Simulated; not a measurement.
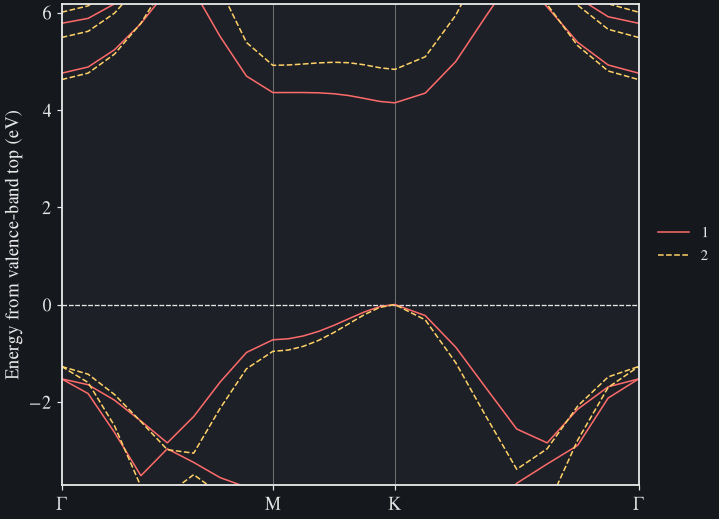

Band structures of BN (slab), 2 atoms in the cell, in two conditions, on a common k axis. Each is counted from its own valence-band top. Method: DFT PBE+D3(BJ), scalar-relativistic, plane waves, PAW, no spin polarisation.

Which set of bands belongs to which condition: −2 % biaxial strain or +7 % biaxial strain?

1: +7 % biaxial strain; 2: −2 % biaxial strain. With +7 % biaxial strain the gap along the path is 4.14 eV, direct; with −2 % biaxial strain the gap along the path is 4.62 eV, indirect.

The top valence band spans 2.8 eV in the first set and 3.4 eV in the second.

Time and hardware: of two timed runs behind this (PBE+D3(BJ) relaxation; inputs of 2 atoms), the shorter needed 6.5 s of wall time and the longer 7.7 s, on one thread (processor not recorded). The program was a development build.
